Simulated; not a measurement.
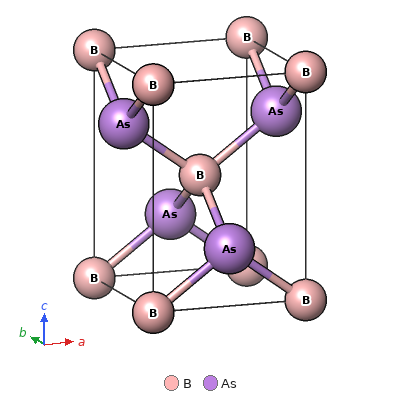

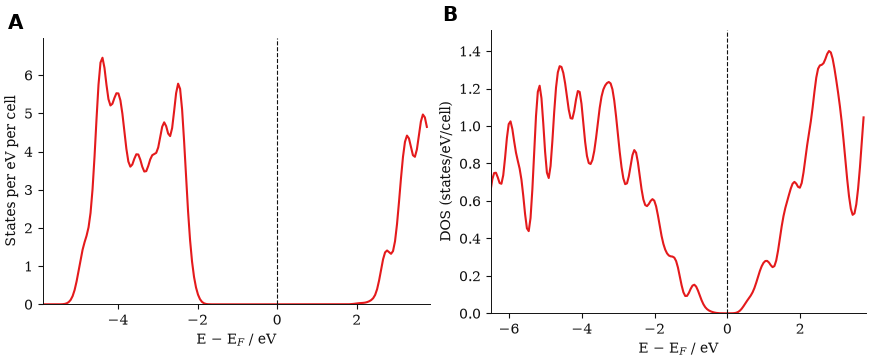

The first picture shows a structure, the second two computed total densities of states of different materials (energies from the Fermi level, put mid-gap where there is a gap; curves built from the levels of the k mesh are broadened by Gaussians of 0.3 to 0.4 eV). The structure was calculated with DFT, PBE, plane waves, PAW, no spin polarisation.

**Which plot belongs to the structure shown?**

B. The structure is BAs, space group Imm2 (No. 44), 2 atoms in the cell, zincblende type, shear (xy) strain −3.0%, and the calculation gives a gap of 1.0 eV. The other plot: A is SrBr2, space group Fm-3m, 3 atoms in the cell, fluorite type (PBE+SOC, gap 4.2 eV).

Of two timed runs behind this (inputs of 2 to 3 atoms), the shorter took 1.9 s of wall time and the longer 5.3 s, on 2 threads (processor not recorded). Among them: PBE single point, 1.9 s. The program was a development build.
